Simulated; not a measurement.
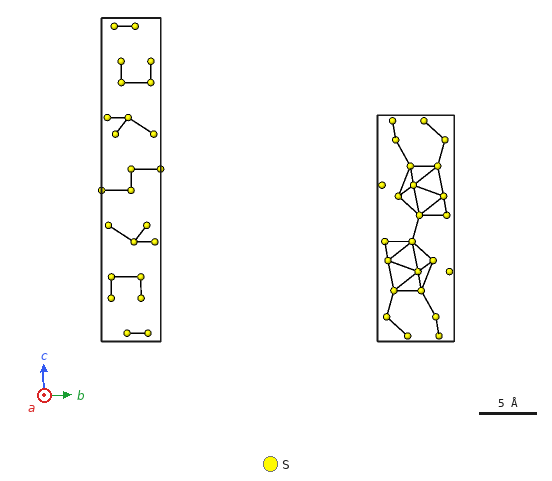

Two geometries of a crystal of S (built on the alpha-boron_166 type) (coarse preliminary run), drawn at one scale. One is the start of a relaxation, the other its converged end. Style: ball-and-stick. Shown: the conventional cell (3 times the calculation's cell), along the a axis. Lengths and directions refer to the drawn axes.

Computed with DFT PBEsol, scalar-relativistic, plane waves, PAW. (plane-wave cutoff 420 eV; k-point mesh 3 × 3 × 3; occupations gaussian; smearing width 0.1 eV; no spin polarisation; cell and atoms relaxed; force threshold 0.04 eV/Å; at most 70 steps)

> Which one is relaxed?

The left one is the relaxed one. Case: alpha-boron type (R-3m, No. 166). The energy falls by 1093 meV per atom in 16 accepted moves (19 points after the start). The largest force component goes from 1.1 to 0.0047 eV/Å. The pressure goes from −8.88 to 0.03 GPa. The line search rejected the trial step at point 11 of the run, counted from 0. At 2 points the geometry stayed and the basis and grid were re-selected for the new cell (energy shift of 9.6 meV per atom at most each time). The largest moves relative to the cell, 0.87 Å, are those of S atoms. Cell: a = b 7.825 → 6.052 Å (−22.7 %), c 20.017 → 28.627 Å (+43.0 %). Volume −14.4 %. Some distances before and after: S–S 2.864 → 4.591 Å, S–S 3.204 → 2.138 Å, S–S 2.875 → 3.712 Å, S–S 2.659 → 1.886 Å. The space group stays R-3m (No. 166). The run took about 2.5 core-minutes on a shared host.
